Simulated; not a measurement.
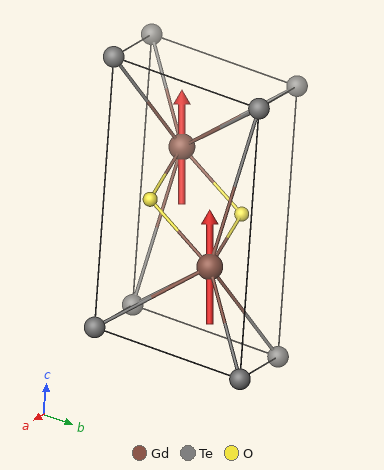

Ball-and-stick representation of a periodic structure, projected slightly off an axis. The edges of the cell (the run's own, in a reduced setting) are marked. Arrows are the site magnetic moments above 0.25 μB (those induced on non-metal atoms are left out); longer means larger, and red and blue are up and down (without spin-orbit coupling the axis itself is arbitrary).

This is the state reached for Gd2TeO2. Setup: unnamed code, DFT PBE+U, scalar-relativistic, plane waves, PAW; an energy cutoff of 420 eV, k-points about 0.28 Å⁻¹ apart, Gaussian smearing of 0.05 eV, U_eff = 6.00 eV on Gd f, collinear spins.

What do the arrows say about the order?

Answer. Ferromagnetic (within this cell). Site moments: 2 Gd +6.8 to +6.9 μB. The net spin moment of the whole cell is 14.0 μB, including what lies between the atoms and on sites without an arrow.

Provenance: a structure type known for this compound. The cell was then strained or its atoms displaced on purpose. It was run through an electronic-structure code as a DFT input.

The PBE+U single point behind this (5 atoms in its input) took 49 s (wall time) on 4 threads of Arm Neoverse V1, with a peak memory of 1.5 GiB. Command: `dft run input.yaml --threads 4 --pin off --max-ram 8192MiB --backend cpu --events-out ev --progress --plain --runs-dir out`. The host was shared, and the program was a development build.
